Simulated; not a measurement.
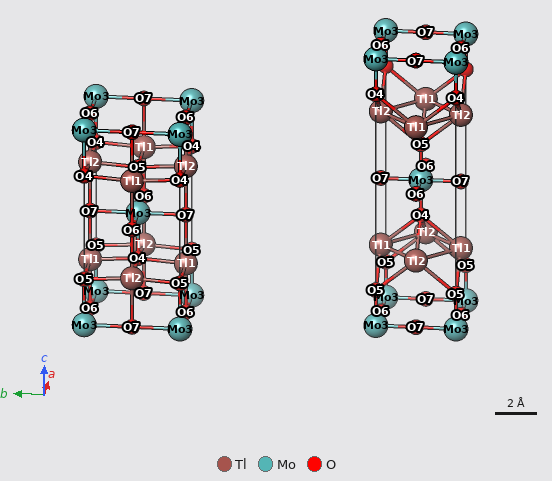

Two geometries of crystalline Tl₂MoO₄ (built on the Li2VF4-139 type type), drawn at one scale. One is the start of a relaxation, the other its converged end. The picture is a ball-and-stick view of the conventional cell (2 times the calculation's cell), seen from a free direction. Lengths and directions refer to the drawn axes.

The calculation used an electronic-structure code, DFT, PBEsol, plane waves, PAW. (plane-wave cutoff 420 eV; k-point mesh 6 × 6 × 6; occupations fermi dirac; smearing width 0.03 eV; no spin polarisation; cell and atoms relaxed; force threshold 0.01 eV/Å; at most 120 steps)

Which of the two is the end point?

Answer. The right one is the relaxed one. After 17 accepted moves (21 points after the start) the energy has fallen by 779 meV per atom. Largest force component: 2.4 eV/Å at the start, 0.0031 eV/Å at the end. Pressure: −17.46 GPa at the start and −0.01 GPa at the end. The SCF was repeated 4 times at an unchanged geometry on a basis and grid sized afresh for the cell, which shifted the energy by 56.0 meV per atom at most. The largest moves relative to the cell, 1.43 Å, are those of O4 and O5. O4 goes along +c. Tl and Mo stay in place. The volume changes by −4.1 %, with a = b 4.785 → 4.002 Å (−16.3 %), c 10.319 → 14.140 Å (+37.0 %). Among the contacts that change: Tl1–O6 2.580 → 3.535 Å, Tl1–Tl2 3.383 → 2.830 Å, Mo3–O4 2.417 → 1.878 Å, Mo3–O6 2.392 → 2.001 Å. Among the angles between lasting bonds that change: Tl1–O4–Tl1 172.2° → 100.7°, O4–Tl2–O4 172.2° → 100.7°, Tl1–O4–Mo3 93.9° → 129.6°. The space group stays I4/mmm (No. 139). Cost: 52 s on 4 threads of Arm Neoverse V1, with other jobs on the host, peak memory 0.61 GiB.
